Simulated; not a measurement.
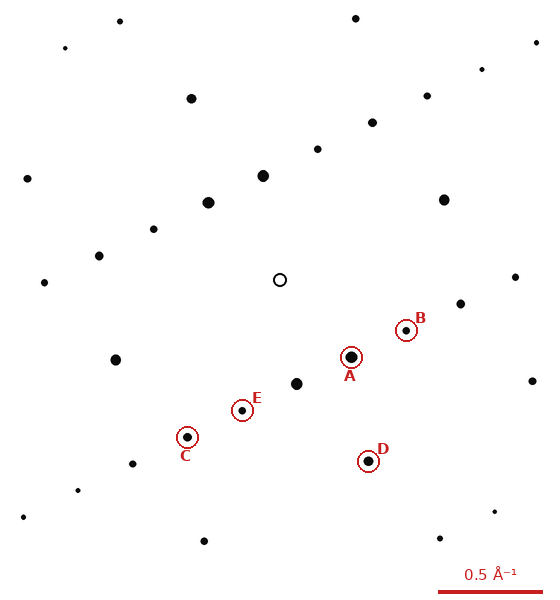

Simulated selected-area electron diffraction pattern (100 kV, kinematic approximation, thin crystal, B = 0.5 Å² for all atoms). The zone axis points towards the electron source and the pattern is seen from the source side.

Crystal: Co, space group P6/mmm (No. 191), a = 3.94 Å, c = 2.41 Å (hexagonal axes). Structure: coordinates from a relaxation with the program, DFT r2SCAN, scalar-relativistic, plane waves, PAW; the starting structure was generated, so it need not be a known form of this composition.

Spot A is indexed -1 0 1 and spot B -1 -1 1.

### What are the indices of the remaining marked spots?

C = 4A − 3B = -1 3 1 (d = 1.137 Å). D = 3A − B = -2 1 2 (d = 1.029 Å). E = 3A − 2B = -1 2 1 (d = 1.525 Å).

### Give [uvw].

The cross product of A and B is parallel to [101]; every spot obeys hu + kv + lw = 0.

Run time: the r2SCAN cell relaxation behind this (3 atoms in its input) needed 9.2 min (wall time) on one thread (processor not recorded). The program was a development build.
